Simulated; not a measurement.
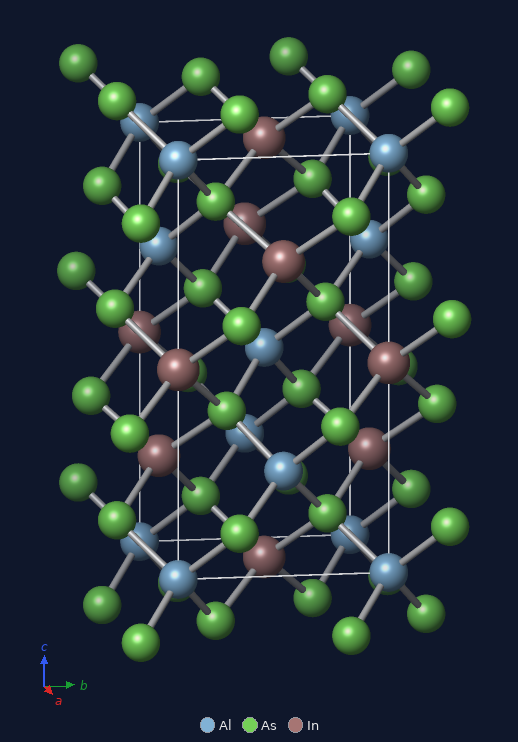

Shown here is a ball-and-stick view of the crystal, taken slightly off an axis. One conventional unit cell is framed, with atoms on its boundary repeated. Periodic images bonded to atoms of the box are shown as well.

AlInAs2, space group I-42d (No. 122), a = 5.89 Å, b = 5.89 Å, c = 11.73 Å, α = 90.00°, β = 90.00°, γ = 90.00°.

Method: DFT, PBE, plane waves, PAW; plane waves to 420 eV, k-points about 0.25 Å⁻¹ apart, Fermi-Dirac smearing of 0.02 eV, no spin polarisation.

Question: Metal or not?

Answer: A semiconductor at this level, with a gap of 0.78 eV, direct.

Question: Would the cell expand or shrink if it could?

Answer: The computed pressure is 2.0 GPa (compressed: it would expand).

The initial geometry was a structure type filled with these elements by a generator (whether the compound takes this form wasn't checked). Earlier steps of the study may have refined or changed the cell and positions. It was run through an electronic-structure code as a DFT input.

Run time: the PBE band structure behind this (8 atoms in its input) needed 29 s of wall time on 2 threads of AMD EPYC 7R13 (Zen 3), with a peak memory of 1 GiB. The host was shared, and the program was a development build.
